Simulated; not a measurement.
Single-point calculation of MoSe

System: MoSe (F-43m, 2 atoms in the cell).
Method: DFT PBE+U, scalar-relativistic, plane waves, PAW, Ueff = 4.38 eV on Mo d, spin-polarised.

The structure was built on a prototype by a generator; it need not be a known phase. It belongs to a series of runs on one base structure; here: volume fm: 0.92 V/V0. Figures and captions count atoms from 1; the log counts them from 0 in places.

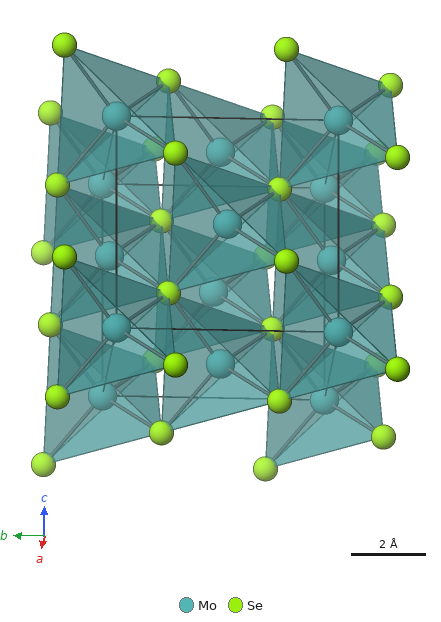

The structure (polyhedral view of the cell 4 times as large as that of the calculation, set on its symmetry axes, seen at an oblique angle; polyhedra are completed across the faces of the cell). An atom can appear more than once, as a periodic image.

### The input
```yaml
crystal:
  lattice:
    - [0.0, 3.037834023, 3.037834023]
    - [3.037834023, 0.0, 3.037834023]
    - [3.037834023, 3.037834023, 0.0]
  atoms:
    - { symbol: Mo, position: [0.0, 0.0, 0.0], spin: 2.0 }
    - { symbol: Se, position: [0.25, 0.25, 0.25] }
basis:
  ecutwfc: 420
kpoints:
  mp_grid: { grid: [12, 12, 12] }
hamiltonian:
  xc: pbe
  hubbard: { sites: [{ species: Mo, l: d, u_eff: 4.38 }] }
scf:
  occupations: { method: gaussian, width: 0.1 }
output:
  forces: true
  stress: true
  eigenvalues: true
  populations: true
  write_density: true
  write_potential: true
  elf: true
  volumetric_format: npy
magnetization:
  spin_polarized: true
```

Launched with:
```bash
dft run input.yaml --threads 1 --pin off --max-ram 2560MiB --backend cpu --events-out ev --progress --plain --runs-dir out
```

### What the program printed
```
Mo: projections on atomic orbitals take those of the free atom [Ar 3d10] 4s2 4p6 4d5 5s1, of charge +0.00 (hamiltonian.pseudopotentials.projection_atoms); the dataset's partial waves leave at most 6.0e-6 of an orbital's norm unspanned inside its sphere
Se: projections on atomic orbitals take those of the free atom [Ar] 3d10 4s2 4p4, of charge +0.00 (hamiltonian.pseudopotentials.projection_atoms); the dataset's partial waves leave at most 2.3e-6 of an orbital's norm unspanned inside its sphere
Engine: dft, x86_64-unknown-linux-gnu
Pseudopotentials: kind: paw
Pseudopotential: Mo, paw, valence charge 14, recommended cutoff 420 eV (normal), Mo.paw
Pseudopotential: Se, paw, valence charge 16, recommended cutoff 420 eV (normal), Se.paw
Functional definition: PBE
  parameter kappa = 0.804
  parameter beta = 0.06672455060314922
  exchange = pbe_x(kappa = kappa, mu = beta*pi^2/3)
  correlation = pbe_c(beta = beta)
Crystal: 2 atoms, lattice volume = 56.069 Å³
Basis set: ecut = 420 eV, 1067 PW (Γ), exchange–correlation on 60×60×60 points (8 copies of the dense FFT grid, shifted against one another)
Bands: 20, of which v1, the nominal top of the filled ones, is band 15 counted from 1 (14 counted from 0)
Symmetry: 24 space group operations
Space group: F-43m (ITA 216), of the structure as read, at distance tolerance 3.8e-5 Å
Magnetic group: BNS 216.74 (UNI 1576), of the structure as read, at distance tolerance 3.8e-5 Å
k-points: 72 of 1728 (time reversal used)
Non-local potential: Mo, projectors of the file, l = 0: 3, l = 1: 2, l = 2: 2, l = 3: 1
Non-local potential: Se, projectors of the file, l = 0: 2, l = 1: 2, l = 2: 3, l = 3: 1
PAW form: soft (Blöchl's): semilocal exchange-correlation on the pseudo side does not see the compensation charge
PAW one-centre angular grid: Mo, 590 points (default); XC on 64 Gauss nodes
PAW one-centre angular grid: Se, 590 points (default); XC on 64 Gauss nodes
Initial density: superposition of atomic densities (chi_scale 0.1, normalization cell)
Starting moments: Σ|m| = 2 μB on 1 of 2 sites
Initial wavefunctions: pseudopotential atomic-orbital guess
Functional: x = pbe(κ = 0.804, μ = 0.2195149727645171), c = pbe(β = 0.06672455060314922)
SCF iter   1: F=—  HF=-10419.825054 eV  |F-HF|=—  |Δ(HF+E_count)|=         —  Δρ=4.01e-2 (↑2.73e-2 ↓4.01e-2)  dr2=1.75e0  dr2_m=3.85e-1  M=3.335 μB ∫|m|=3.412 μB  β_m=1.00  ethr=3.10e-3  ⟨swp⟩=5.6  Hψ=12699  notcnv=0
preconditioner: auto → Kerker (q_TF=auto, 2.458 Å⁻¹)  [metal: Δε(μ)=0.011 eV  Ē_g=8.134 eV  σ=0.100 eV  W_gap=0.06  n_scr=14 (ndim 8)  ℏωp=17.2 eV  f_vac=0.030  D(μ)=2.05/eV (n_scr^D=14)]
spin=Collinear: Kerker preconditioning applied to the charge; magnetization (m = ρ↑ − ρ↓) channel mixes plain (no charge-response kernel on spin).
SCF iter   2: F=—  HF=-10420.652828 eV  |F-HF|=—  |Δ(HF+E_count)|=   8.28e-1  Δρ=2.39e-2 (↑1.14e-2 ↓2.39e-2)  dr2=6.47e-1  dr2_m=9.58e-2  M=4.000 μB ∫|m|=4.176 μB  β_m=1.00  ethr=3.10e-3  ⟨swp⟩=2.0  Hψ=5172  notcnv=0  defer=97
SCF iter   3: F=—  HF=-10420.903683 eV  |F-HF|=—  |Δ(HF+E_count)|=   2.51e-1  Δρ=7.82e-3 (↑6.34e-3 ↓7.82e-3)  dr2=8.33e-2  dr2_m=1.07e-2  M=4.000 μB ∫|m|=4.347 μB  β_m=1.00  ethr=2.16e-3  ⟨swp⟩=2.0  Hψ=3958  notcnv=0  defer=97
SCF iter   4: F=—  HF=-10421.069136 eV  |F-HF|=—  |Δ(HF+E_count)|=   1.65e-1  Δρ=4.75e-3 (↑4.75e-3 ↓2.75e-3)  dr2=2.82e-2  dr2_m=2.43e-3  M=4.000 μB ∫|m|=4.435 μB  β_m=1.00  ethr=2.78e-4  ⟨swp⟩=2.4  Hψ=4506  notcnv=0  defer=97
SCF iter   5: F=—  HF=-10421.161736 eV  |F-HF|=—  |Δ(HF+E_count)|=   9.26e-2  Δρ=1.62e-3 (↑1.62e-3 ↓1.06e-3)  dr2=4.52e-3  dr2_m=3.09e-4  M=4.000 μB ∫|m|=4.473 μB  β_m=0.30  ethr=9.39e-5  ⟨swp⟩=2.5  Hψ=5205  notcnv=0  defer=97
Mixer restart at iter 5: flushing history
spin-set hold released at iteration 5 (site moments contracting): the magnetisation degrees of freedom join the quasi-Newton model from the next iteration; the mixer history was flushed
SCF iter   6: F=—  HF=-10421.213189 eV  |F-HF|=—  |Δ(HF+E_count)|=   5.15e-2  Δρ=1.59e-3 (↑1.59e-3 ↓9.74e-4)  dr2=3.69e-3  dr2_m=4.18e-4  M=4.000 μB ∫|m|=4.493 μB  β_m=0.65  ethr=1.51e-5  ⟨swp⟩=2.3  Hψ=4187  notcnv=0  defer=97
SCF iter   7: F=—  HF=-10421.270934 eV  |F-HF|=—  |Δ(HF+E_count)|=   5.77e-2  Δρ=6.86e-4 (↑6.86e-4 ↓6.62e-4)  dr2=8.87e-4  dr2_m=1.40e-4  M=4.000 μB ∫|m|=4.550 μB  β_m=0.67  ethr=1.23e-5  ⟨swp⟩=2.0  Hψ=4576  notcnv=0  defer=97
SCF iter   8: F=—  HF=-10421.271186 eV  |F-HF|=—  |Δ(HF+E_count)|=   2.52e-4  Δρ=3.77e-4 (↑3.77e-4 ↓3.49e-4)  dr2=3.72e-4  dr2_m=2.87e-5  M=4.000 μB ∫|m|=4.556 μB  β_m=0.83  ethr=2.96e-6  ⟨swp⟩=2.1  Hψ=4638  notcnv=0  defer=97
SCF iter   9: F=—  HF=-10421.271440 eV  |F-HF|=—  |Δ(HF+E_count)|=   2.55e-4  Δρ=1.20e-4 (↑1.16e-4 ↓1.20e-4)  dr2=6.80e-5  dr2_m=2.36e-7  M=4.000 μB ∫|m|=4.560 μB  β_m=0.92  ethr=1.24e-6  ⟨swp⟩=2.0  Hψ=3499  notcnv=0  defer=97
SCF iter  10: F=—  HF=-10421.271504 eV  |F-HF|=—  |Δ(HF+E_count)|=   6.36e-5  Δρ=3.76e-5 (↑3.64e-5 ↓3.76e-5)  dr2=4.12e-6  dr2_m=1.97e-7  M=4.000 μB ∫|m|=4.561 μB  β_m=0.96  ethr=2.27e-7  ⟨swp⟩=2.0  Hψ=3694  notcnv=0  defer=97
iter 11 did not close the SCF: its close was put off for a magnetic moment that had not settled (scf_convergence_deferred on its scf_iter line)
SCF iter  11: F=-10421.271510 eV  HF=-10421.271510 eV  |F-HF|=8.33e-8  |Δ(HF+E_count)|=   6.27e-6  Δρ=7.10e-6 (↑5.84e-6 ↓7.10e-6)  dr2=4.20e-8  dr2_m=1.28e-8  M=4.000 μB ∫|m|=4.560 μB  β_m=0.98  ethr=3.33e-10  ⟨swp⟩=9.2  Hψ=20590  notcnv=0
SCF iter  12: F=-10421.271510 eV  HF=-10421.271510 eV  |F-HF|=1.74e-9  |Δ(HF+E_count)|=   1.03e-7  Δρ=1.03e-6 (↑9.04e-7 ↓1.03e-6)  dr2=1.40e-9  dr2_m=9.00e-11  M=4.000 μB ∫|m|=4.560 μB  ethr=1.40e-10  ⟨swp⟩=5.5  Hψ=16910  notcnv=0
SCF 1 converged in 12 iterations: F = -10421.271510 eV  dr2 = 1.40e-9
  greatest PAW one-centre occupation: 1.000 electrons in one spin orbital (limit 2), on the Se atom at site 1 (counted from 0), in its partial waves of l = 2
```

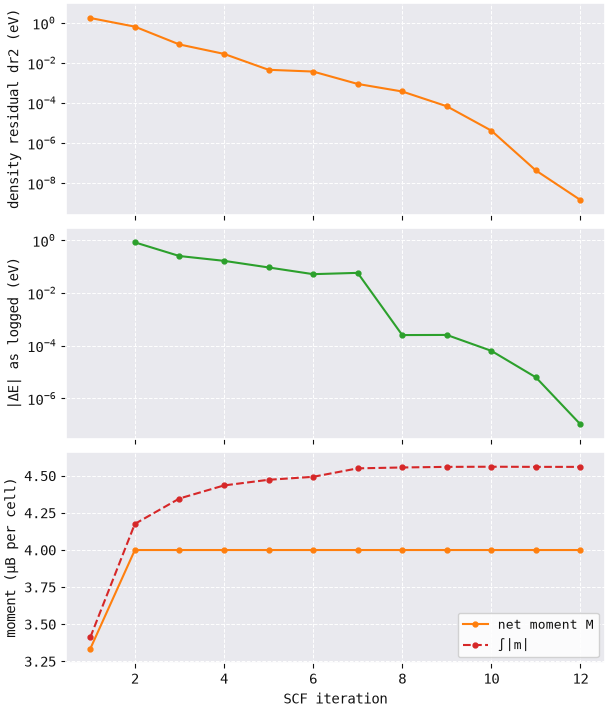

Convergence of the self-consistent field: density residual dr2, size of the energy change and magnetic moment against the SCF iteration. The residual falls at every step. The net moment goes from 3.3 to 4.0 μB per cell.

```
SCF converged after 12 iterations
Magnetization: 4.0000 μB (17.0000 up, 13.0000 down)
Absolute magnetization: 4.5401 μB (∫|ρ↑−ρ↓|, with the PAW one-centre terms)
Spin contamination: 0.1978 ħ² per cell (⟨S²⟩ above its minimum at these occupations)
Per-site moments (μB) at R_I (Å): [(3.05943928949817, 1.0852220925144558), (-0.23536590088930762, 1.0852220925144558)]
Free energy (F): -10421.271510 eV
Harris-Foulkes:  -10421.271510 eV  (|F-HF|=1.74e-9)
Internal energy: -10421.267041 eV  (E = F + TS)
E sigma→0 (E₀):  -10421.269276 eV
Entropy (-TS):   -0.004469 eV (-2.235 meV/atom)
Fermi energy:    8.832722 eV
--- Per-component energies (eV) ---
  E_band       = -603.347419
  E_kinetic    = 561.159040
  E_local      = -4051.424355  (includes V_loc(G=0)·N_el)
  E_nonlocal   = -447.047457
  E_hartree    = 1797.354658
  E_xc         = -286.263772
  E_vxc        = -325.145218  (∫ρ·V_xc dr)
  E_hubbard    = 1.675836  (on-site DFT+U / exact-exchange correction)
  E_vhub       = -7.392107  (the Hubbard potential's part of the band-sum identity)
  E_paw        = -5115.182378  (= ΣΔE_a)
  E_vpaw       = 71.792779  (= ΣTr[D̂ρ^β])
  E_aug_tail   = -0.000545  (compensation charges beyond the density's cutoff)
  E_ewald      = -2881.538069
  E_smearing   = -0.004469  (= −TS)
  E_closure    = -0.000000  (closes the sum)
  Σ components = -10421.271510   (vs F -10421.271510, Δ=0.00e0)
--- Forces (eV/Å), atoms counted from 1 ---
  atom   1  Mo     0.00000000    -0.00000000     0.00000000
  atom   2  Se    -0.00000000     0.00000000     0.00000000
  max |Σ_I F_I| component: 1.23e-16 eV/Å
--- Stress (GPa, compression-positive) ---
        4.619556       0.000000       0.000000
        0.000000       4.619556      -0.000000
        0.000000      -0.000000       4.619556
  P = ⅓ Tr σ = 4.6196 GPa (46.196 kbar)
--- Band table (eV; the first three rows and the last of 144) ---
  k-point 0 ↑: bands = ["-52.7400", "-39.1083", "-39.1083", "-39.1083", "-39.1022", "-39.1022", "-26.9914", "-26.9914", "-26.9914", "-4.8116", "3.5791", "3.5791", "3.5791", "5.4297", "5.4297", "9.1112", "10.8405", "10.8405", "10.8405", "15.1272"]
  k-point 1 ↑: bands = ["-52.7400", "-39.1083", "-39.1083", "-39.1083", "-39.1022", "-39.1022", "-26.9928", "-26.9916", "-26.9916", "-4.7899", "3.5484", "3.6066", "3.6066", "5.4214", "5.4214", "9.1825", "10.6971", "10.7583", "10.7583", "14.9409"]
  k-point 2 ↑: bands = ["-52.7400", "-39.1083", "-39.1083", "-39.1081", "-39.1022", "-39.1022", "-26.9966", "-26.9922", "-26.9922", "-4.7316", "3.4953", "3.6765", "3.6765", "5.4158", "5.4158", "9.0728", "10.5188", "10.5188", "10.6070", "14.5977"]
  k-point 71 ↓: bands = ["-50.4495", "-39.1515", "-39.1514", "-39.1511", "-39.1466", "-39.1465", "-24.4545", "-24.4457", "-24.4425", "-4.3106", "4.9436", "5.1089", "5.7144", "10.6523", "11.5907", "12.6337", "12.6423", "13.5190", "15.8647", "16.4319"]
Occupation matrices written to [file]
--- Löwdin populations: 2 sites ---
  site symbol       q [e]    m [muB]
     0     Mo     13.3982     4.2336
     1     Se     16.4671    -0.3370
  spilling = 0.004492 (of n_electrons = 30.000000)
```

### File populations.tsv
```
# site	symbol	l	j	q_up	q_dn
# orbitals = lowdin
# n_electrons = 30.000000
# spilling = 0.004492
# projection_atom_Mo: [Ar 3d10] 4s2 4p6 4d5 5s1
# projection_atom_Se: [Ar] 3d10 4s2 4p4
0	Mo	0_4S	-	0.993608	0.993781
0	Mo	0_5S	-	0.300150	0.210226
0	Mo	1_4P	-	2.995963	2.996979
0	Mo	2_4D	-	4.526155	0.381328
1	Se	0_4S	-	0.915680	0.884291
1	Se	1_4P	-	2.149393	2.517867
1	Se	2_3D	-	4.999971	4.999861
```

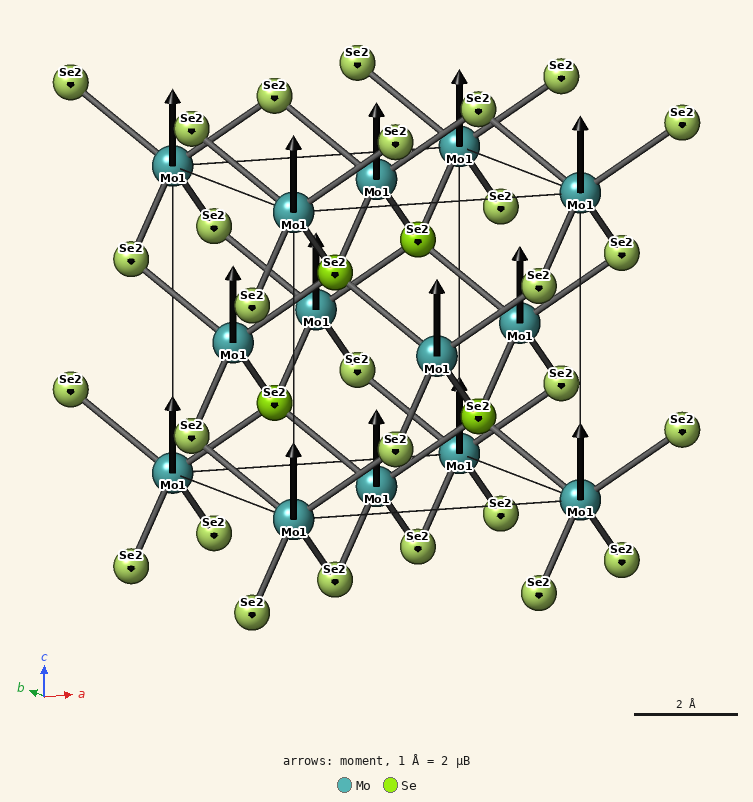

Magnetic moments of the sites as black arrows (ball-and-stick view of the cell 4 times as large as that of the calculation, set on its symmetry axes, seen slightly off an axis; neighbours outside the cell are drawn fainter; atoms are numbered from 1 in the order of the input); small moments hardly show. The run is collinear, so the axis drawn is arbitrary. Site moments: Mo1 (3.06 μB); Se2 (−0.24 μB). They are counted near the atoms and needn't add up to the moment of the cell.

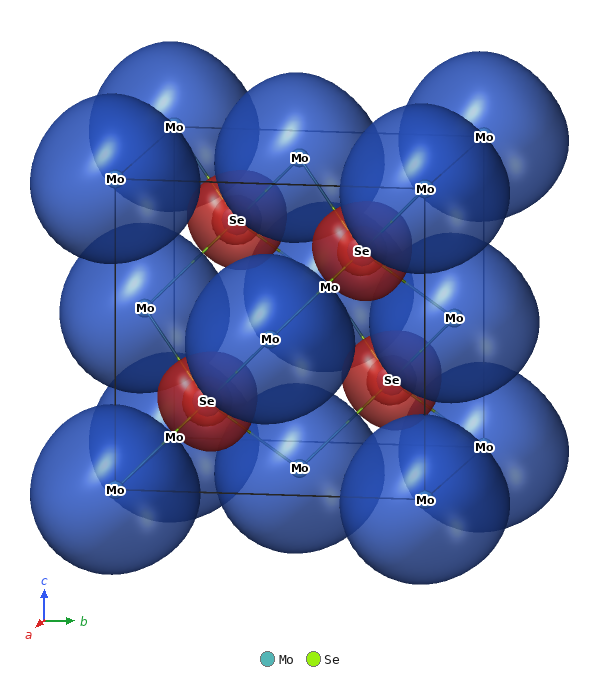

Isosurfaces of the spin density (up minus down) at +0.04 (blue) and −0.04 e/Å³ (red), seen slightly off an axis. Sticks mark near contacts. The outline is the cell set on symmetry axes. The cell of the calculation (2 atoms) carries 4.0 μB net. The plotted fields are those of the smooth pseudo-waves, so they aren't physical inside the PAW spheres.

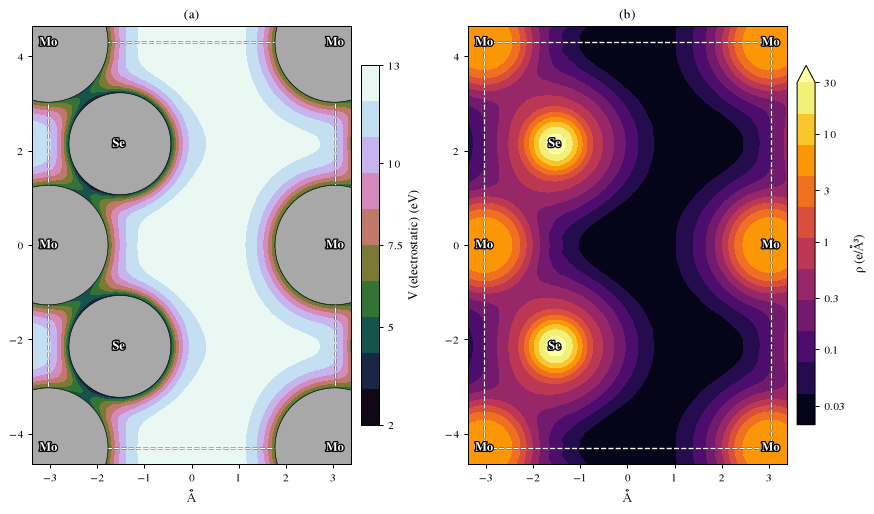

(a) electrostatic potential energy of an electron; (b) valence electron density on the (110) plane of the conventional cell. Grey discs, where drawn, cover atomic cores. Atoms in the plane: Mo and Se. Mo–Se (2.63 Å): ρ is about 0.42 e/Å³ halfway. Away from the nuclei the density in this plane falls to 0.01 e/Å³ at its lowest. Outside the cores the potential energy rises away from the atoms and is highest about 2.6 Å from the nearest atoms; outside the discs it spans about 11 eV, and its zero is arbitrary.

### Results in brief

```json
{"quantity": "outcome", "value": "converged"}
{"quantity": "space group (tolerance 0.01 Å)", "value": "F-43m (216)"}
{"quantity": "electrons treated", "value": "30"}
{"quantity": "free energy", "value": "−10421.2715 eV"}
{"quantity": "Fermi energy", "value": "8.833 eV"}
{"quantity": "gap on the k-point mesh", "value": "none (metallic)"}
{"quantity": "net moment of the cell", "value": "4.00 μB"}
{"quantity": "integrated absolute moment", "value": "4.54 μB"}
{"quantity": "pressure", "value": "4.62 GPa"}
{"quantity": "largest force (length of the vector)", "value": "under 0.001 eV/Å"}
{"quantity": "hardware", "value": "1 thread of Intel Xeon @ 2.90GHz (Ice Lake), 16 GiB of memory available, shared host"}
{"quantity": "wall time", "value": "18 s"}
{"quantity": "peak memory", "value": "0.57 GiB"}
```

### Notes

The electronic state found may not be the lowest one.
